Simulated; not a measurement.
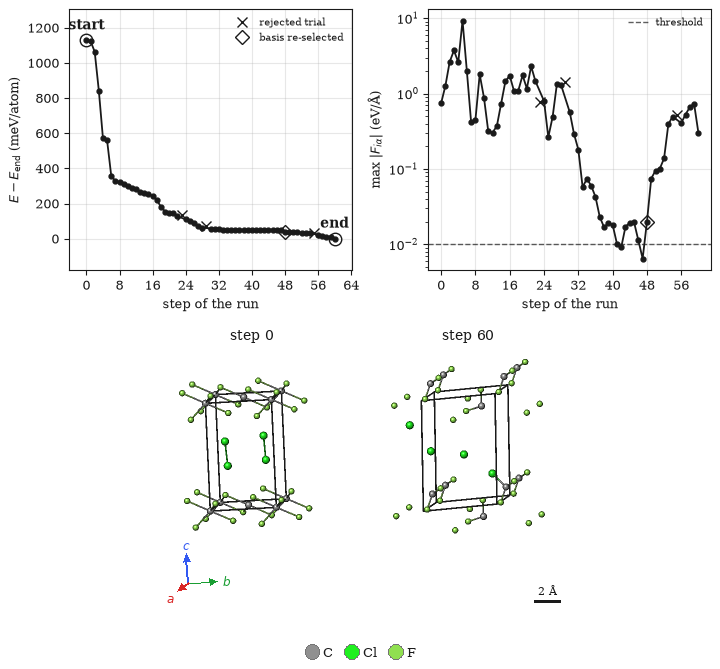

First and last geometry of a relaxation of solid CCl$_{2}$F$_{2}$ (built on the CaGa2As2-166 type type), with the history of the run. The picture is a ball-and-stick view of the cell of the calculation, reduced to other axes, seen slightly off an axis. Lengths and directions refer to the drawn axes.

Case: shaken.

The calculation used DFT, PBEsol, plane waves, PAW. Set-up: plane-wave cutoff 420 eV; k-point mesh 4 × 6 × 6; occupations fermi dirac; smearing width 0.05 eV; no spin polarisation; cell and atoms relaxed; force threshold 0.01 eV/Å; at most 120 steps.

Read the history and describe the run.

Answer. The run was cut off at its time limit before the relaxation converged, so the last structure is only a point on the way. The energy falls by 1128 meV per atom in 56 accepted moves (60 points after the start). The largest force component goes from 0.74 to 0.3 eV/Å. The pressure goes from 0.05 to −0.24 GPa. The line search rejected the trial steps at points 23, 29, 55 of the run, counted from 0. At 1 point the geometry stayed and the basis and grid were re-selected for the new cell (energy shift of 11.1 meV per atom at most each time). The atom that moves furthest relative to the cell is a Cl atom (2.81 Å along [0 −3 1]). Largest moves by element: Cl 2.81 Å, C 2.66 Å, F 2.28 Å. The drawn cell changes as follows: a 3.191 → 3.577 Å (+12.1 %), b 5.432 → 6.026 Å (+10.9 %), c 9.224 → 9.612 Å (+4.2 %), α 83.6° → 80.3°, β 80.3° → 77.4°, γ 89.8° → 94.0°; the volume changes by +26.5 %. Some distances before and after: C–Cl 5.822 → 1.745 Å, C–Cl 4.941 → 2.294 Å, C–Cl 4.006 → 1.712 Å, C–F 2.014 → 4.008 Å. New near contacts form, among them: Cl–Cl (3.67 → 2.10 Å), C–Cl (4.01 → 1.71 Å), C–Cl (5.82 → 1.75 Å), C–F (2.02 → 1.34 Å). Near contacts open, among them: Cl–Cl (1.96 → 2.72 Å), Cl–Cl (1.98 → 3.21 Å). The space group stays P1 (No. 1).

Limits of the set-up: without a dispersion correction the spacing of layers or molecules that only dispersion holds together is unreliable.

Cost: a run of the PBEsol relaxation behind this (10 atoms in its input) was stopped at its time limit after 25 min of wall time on 2 threads of Arm Neoverse V2, with a peak memory of 0.68 GiB. Command: `dft run input.yaml --threads 2 --pin off --max-ram 2211MiB --backend cpu --events-out ev --progress --plain --runs-dir out`. The host was shared, so the time is rough. The program was a development build.
